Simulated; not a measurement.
```cif
data_structure
_symmetry_space_group_name_H-M 'P 1'
_symmetry_Int_Tables_number 1
_cell_length_a 2.5562
_cell_length_b 6.2614
_cell_length_c 30.2340
_cell_angle_alpha 90.000
_cell_angle_beta 90.000
_cell_angle_gamma 90.000
_cell_volume 483.90
loop_
_atom_site_label
_atom_site_type_symbol
_atom_site_fract_x
_atom_site_fract_y
_atom_site_fract_z
_atom_site_occupancy
Cu1 Cu 0.00000 0.99983 0.23360 1
Cu2 Cu 0.50000 0.32816 0.25485 1
Cu3 Cu 0.00000 0.65813 0.27705 1
Cu4 Cu 0.50000 0.99019 0.30388 1
Cu5 Cu 0.00000 0.32989 0.32803 1
Cu6 Cu 0.50000 0.66264 0.35231 1
Cu7 Cu 0.00000 0.99738 0.37703 1
Cu8 Cu 0.50000 0.33151 0.40169 1
Cu9 Cu 0.00000 0.66507 0.42621 1
Cu10 Cu 0.50000 0.99878 0.45080 1
Cu11 Cu 0.00000 0.33279 0.47547 1
Cu12 Cu 0.50000 0.66667 0.50000 1
Cu13 Cu 0.00000 0.00054 0.52453 1
Cu14 Cu 0.50000 0.33455 0.54920 1
Cu15 Cu 0.00000 0.66827 0.57379 1
Cu16 Cu 0.50000 0.00182 0.59831 1
Cu17 Cu 0.00000 0.33595 0.62297 1
Cu18 Cu 0.50000 0.67069 0.64769 1
Cu19 Cu 0.00000 0.00344 0.67197 1
Cu20 Cu 0.50000 0.34314 0.69612 1
Cu21 Cu 0.00000 0.67520 0.72295 1
Cu22 Cu 0.50000 0.00517 0.74515 1
Cu23 Cu 0.00000 0.33350 0.76640 1
```

Computed without spin polarisation.

The calculation used an electronic-structure code, DFT PBE, scalar-relativistic, plane waves, PAW.

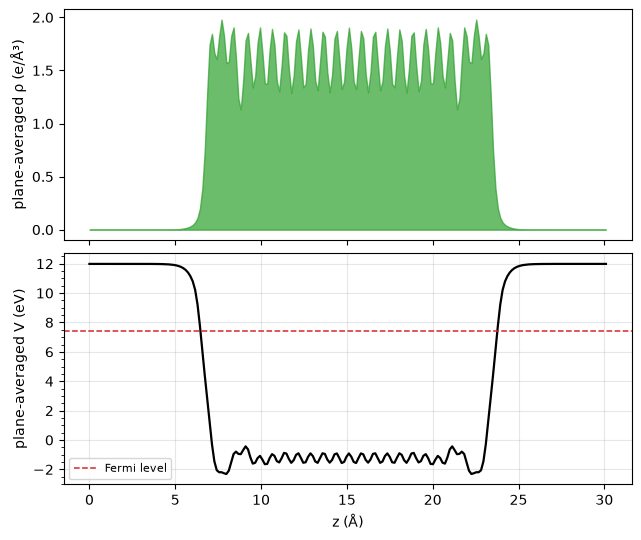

Cu (slab). Plane average of the electrostatic potential energy of an electron and of the valence charge density (pseudo) across the slab.

The density is the valence pseudo-density of a PAW calculation; it isn't the true density close to the nuclei.

What is the work function?

Answer. The potential is flat in the vacuum, 4.55 eV above the Fermi level; this is the work function, the same on both faces.

How thick is the slab, and how wide the vacuum?

Answer. The outermost nuclei are 16.1 Å apart, in 23 atomic planes; the rest of the cell's height, 14.1 Å, is vacuum.

Time and hardware: the PBE relaxation behind this (23 atoms in its input) took 4.3 min (wall time) on 8 threads of Arm Neoverse V2, with a peak memory of 6.5 GiB. Launch command: `dft run input.yaml --threads 8 --pin off --max-ram 20480MiB --backend cpu --events-out ev --progress --plain --runs-dir out`. The host was shared with other jobs. The program was a development build.
